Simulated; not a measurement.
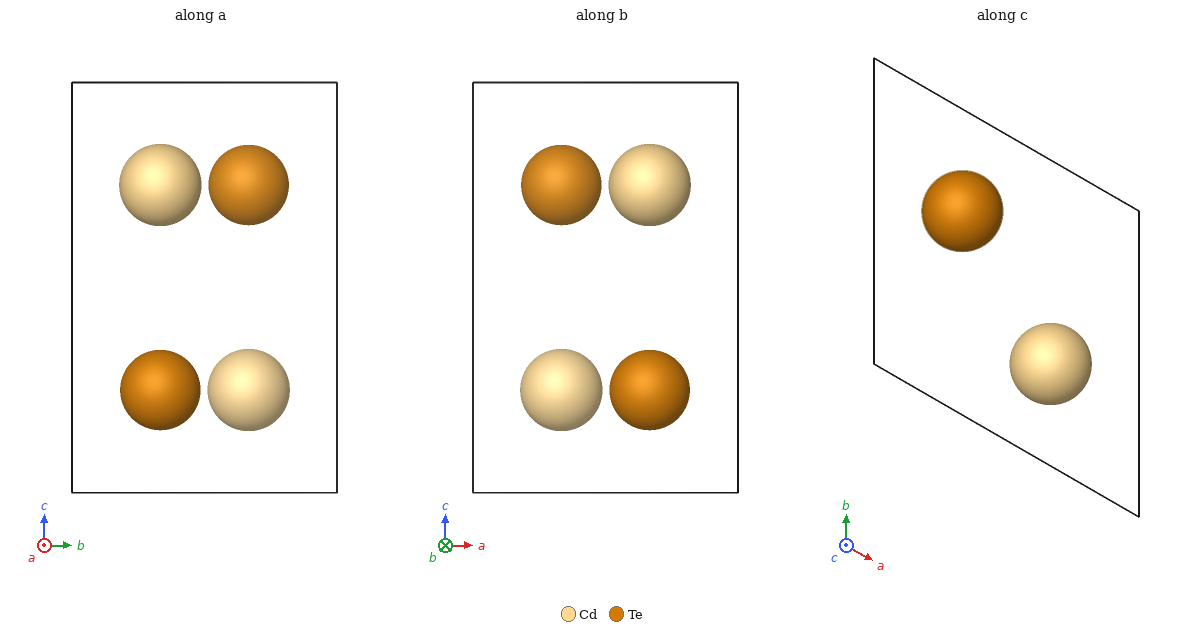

An orthographic spheres-only view of the structure, along the a axis, along the b axis and along the c axis. The parallelepiped is the conventional unit cell.

Lattice parameters: a = 4.9396 Å, b = 4.9396 Å, c = 6.6201 Å, α = 90.000°, β = 90.000°, γ = 120.000°.

Question: Transcribe the picture into a CIF in P1 with every atom of the cell.

Answer:
```cif
data_structure
_symmetry_space_group_name_H-M 'P 1'
_symmetry_Int_Tables_number 1
_cell_length_a 4.9396
_cell_length_b 4.9396
_cell_length_c 6.6201
_cell_angle_alpha 90.000
_cell_angle_beta 90.000
_cell_angle_gamma 120.000
_cell_volume 139.89
loop_
_atom_site_label
_atom_site_type_symbol
_atom_site_fract_x
_atom_site_fract_y
_atom_site_fract_z
_atom_site_occupancy
Cd1 Cd 0.3333 0.6667 0.2500 1
Cd2 Cd 0.6667 0.3333 0.7500 1
Te1 Te 0.6667 0.3333 0.2500 1
Te2 Te 0.3333 0.6667 0.7500 1
```

Provenance: a structure type filled with these elements by a generator (whether the compound takes this form wasn't checked). The final geometry of a relaxation with the program, DFT, PBE, plane waves, PAW is shown.

Run time: the PBE relaxation behind this (4 atoms in its input) took 69 s (wall time) on 2 threads (processor not recorded). The program was a development build.
